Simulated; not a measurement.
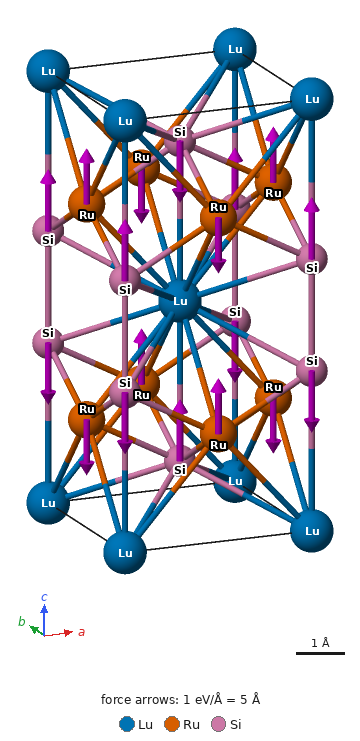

A changed version of a crystal of LuSi$_{2}$Ru$_{2}$ (built on the ThCr2Si2 type), with the computed forces as purple arrows. Besides, the cell is strained by +3.0 % along a and none across it (volume +3.0 %). Style: ball-and-stick. Shown: the conventional cell (2 times the calculation's cell), slightly off an axis. Lengths and directions refer to the drawn axes.

Method: DFT PBE, scalar-relativistic, plane waves, PAW. (plane-wave cutoff 420 eV; k-point mesh 10 × 10 × 10; occupations gaussian; smearing width 0.05 eV; no spin polarisation)

Describe the distortion and the response.

Answer. The atoms keep their fractional coordinates. No relaxation follows. Some distances before and after: Ru–Si 2.370 → 2.370 to 2.425 Å, Lu–Ru 3.152 → 3.152 to 3.194 Å, Lu–Si 3.187 → 3.228 Å. The space group (tolerance 0.01 Å) goes from I4/mmm (No. 139) to Immm (No. 71). It costs 13.8 meV per atom. Pressure: 0.0 GPa before, −4.9 GPa after. The principal stresses (compression positive) are −2.9 GPa along c, −3.1 GPa along b, −8.6 GPa along a. The largest forces, 0.27 eV/Å, act on 2 Si atoms of the calculation's cell. Both are metals.

Wall time of the runs with 5 atoms in the input: PBE single point, 9 s; PBE cell relaxation, 57 s. They ran on 4 threads of Arm Neoverse V2. Launch command: `dft run input.yaml --threads 4 --pin off --max-ram 8192MiB --backend cpu --events-out ev --progress --plain --runs-dir out`. This isn't a like-for-like benchmark. The hosts were shared with other jobs. The program was a development build.
